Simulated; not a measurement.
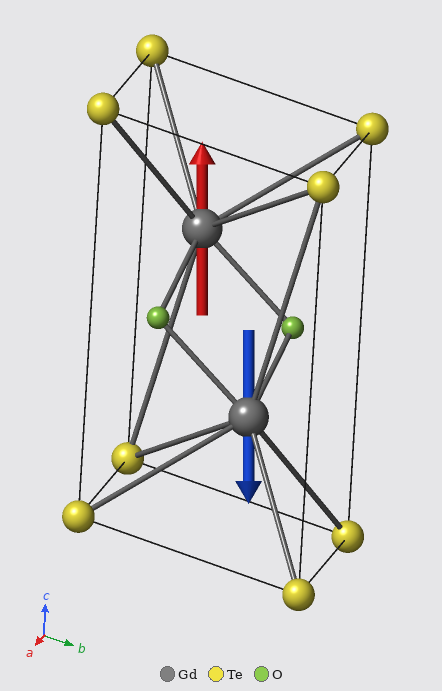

The image is a ball-and-stick drawing of a crystal, viewed slightly off an axis. The parallelepiped is the cell (the run's own, in a reduced setting). Arrows are the site magnetic moments above 0.25 μB (those induced on non-metal atoms are left out); longer means larger, and red and blue are up and down (without spin-orbit coupling the axis itself is arbitrary).

This is the state reached for Gd2TeO2. Run with DFT r2SCAN, scalar-relativistic, plane waves, PAW and these settings: a plane-wave cutoff of 500 eV, k-points about 0.28 Å⁻¹ apart, Gaussian smearing of 0.05 eV, collinear spins.

**Name the magnetic order and give the moments.**

Antiferromagnetic (within this cell). Site moments: 1 Gd +6.8 μB and 1 Gd −6.8 μB. The net spin moment of the whole cell is 0.0 μB.

It derives from a structure type known for this compound. The cell was then strained or its atoms displaced on purpose. It was the input of a calculation with the program.

The r2SCAN single point behind this (5 atoms in its input) needed 2 min of wall time on 4 threads of Arm Neoverse V2, with a peak memory of 1.6 GiB. Command: `dft run input.yaml --threads 4 --pin off --max-ram 8192MiB --backend cpu --events-out ev --progress --plain --runs-dir out`. The host was shared, and the program was a development build.
